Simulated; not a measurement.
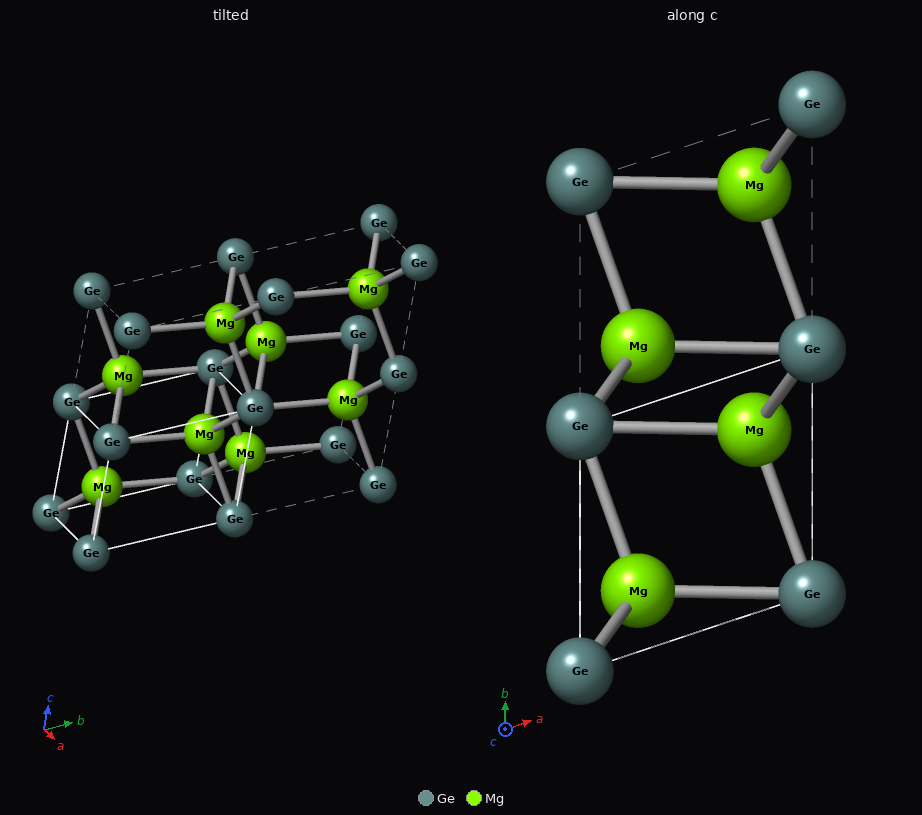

Crystal structure, ball-and-stick style, seen slightly off an axis and along the c axis. The solid frame is a single simulation cell within a 1×2×2 block.

This input was run:
```yaml
crystal:
  lattice:
    - [0.0, 3.1831012375, 3.1194392128]
    - [3.1831012375, 0.0, 3.1194392128]
    - [3.1831012375, 3.1831012375, 0.0]
  atoms:
    - { symbol: Ge, position: [0.0, 0.0, 0.0] }
    - { symbol: Mg, position: [0.25, 0.25, 0.25] }
    - { symbol: Mg, position: [0.75, 0.75, 0.75] }
kpoints:
  mp_grid: { grid: [8, 8, 8] }
  band_path:
    path:
      - [0.0, 0.0, 0.0]
      - [0.5, 0.0, 0.5]
      - [0.625, 0.25, 0.625]
      - [0.375, 0.375, 0.75]
      - [0.5, 0.5, 0.5]
      - [0.5, 0.25, 0.75]
      - [0.5, 0.5, 0.0]
    npoints: 1
hamiltonian:
  xc: r2scan
scf:
  occupations: { method: fermi_dirac, width: 0.02 }
  n_extra_bands: 4
output:
  forces: true
  stress: true
  eigenvalues: true
```
Run as:
```sh
dft run input.yaml --threads 2 --pin off --max-ram 29491MiB --backend cpu --events-out ev --progress --plain --runs-dir out
```

Setup: DFT, r2SCAN, plane waves, PAW; an energy cutoff of 500 eV, an 8×8×8 k-point grid, Fermi-Dirac smearing of 0.02 eV, no spin polarisation.

**Is the electronic structure metallic or gapped?**

A semiconductor at this level, with a gap of 0.30 eV, indirect; the smallest direct gap is 1.73 eV.

**What is the computed pressure?**

The computed pressure is 1.2 GPa (compressed: it would expand). The stress isn't hydrostatic: its largest component is 2.6 GPa in size.

Origin of the cell: a structure type filled with these elements by a generator (whether the compound takes this form wasn't checked). The cell was then strained or its atoms displaced on purpose. An electronic-structure calculation with the program was run on it.

The r2SCAN single point behind this (3 atoms in its input) took 4.8 s of wall time on 2 threads of AMD EPYC 7R13 (Zen 3), with a peak memory of 0.73 GiB. The host was shared, so the time is rough. The program was a development build.
